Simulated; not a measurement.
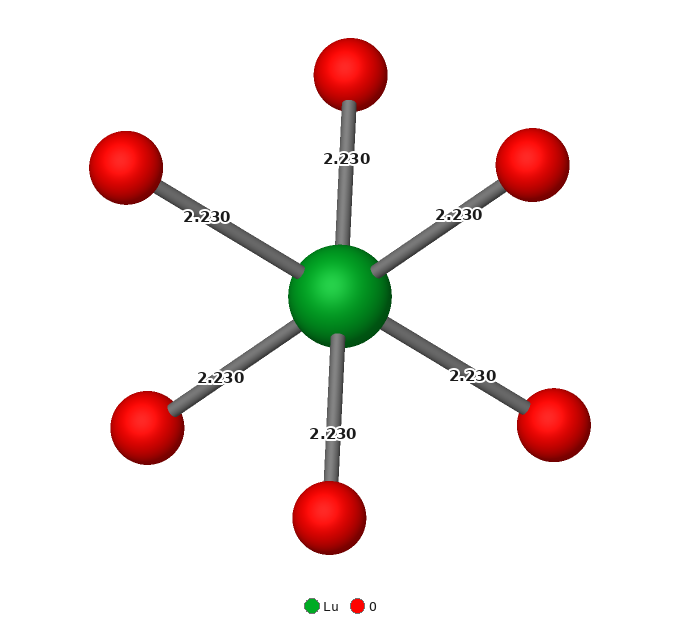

The surroundings of site Lu1 (at 0.000, 0.000, 0.000) in NaLuO2 (R-3m), with bond lengths in Å.

Origin of the cell: coordinates from a relaxation with the program, DFT PBEsol, scalar-relativistic, plane waves, PAW; the starting structure was generated, so it need not be a known form of this composition.

```
CELL_PARAMETERS angstrom
3.30598 0.00000 0.00000
-1.65299 2.86306 0.00000
0.00000 0.00000 16.47650
ATOMIC_POSITIONS crystal
Na 0.66667 0.33333 0.83333
Lu 0.00000 0.00000 0.00000
O 0.33333 0.66667 0.92996
O 0.00000 0.00000 0.73671
Na 0.33333 0.66667 0.16667
Lu 0.66667 0.33333 0.33333
O 0.00000 0.00000 0.26329
O 0.66667 0.33333 0.07004
Na 0.00000 0.00000 0.50000
Lu 0.33333 0.66667 0.66667
O 0.66667 0.33333 0.59662
O 0.33333 0.66667 0.40338
```

Bond valence s = exp((R0 − d)/b), R0 fitted to published crystal structures with b = 0.37 Å; R0 in Å: Lu3+–O 1.961.

**Calculate the bond-valence sum of Lu1 from the bonds drawn.**

6 × 0.483 = 2.90 v.u., against a formal valence of 3: a close match.

Further R0 (Å): Na+–O 1.774.

**And over the whole structure?**

```tsv
site	x, y, z	formal valence	bond-valence sum	difference
Na1	0.667, 0.333, 0.833	+1	0.89	-0.11
Lu1	0.000, 0.000, 0.000	+3	2.92	-0.08
O1	0.333, 0.667, 0.930	−2	1.91	-0.09
```

These sums include all anions within 5 Å. The global instability index (root mean square of the differences over all atoms) is 0.09 v.u.: little strain.

Cost: the PBEsol cell relaxation behind this (4 atoms in its input) took 45 s on 4 threads (processor not recorded). The program was a development build.
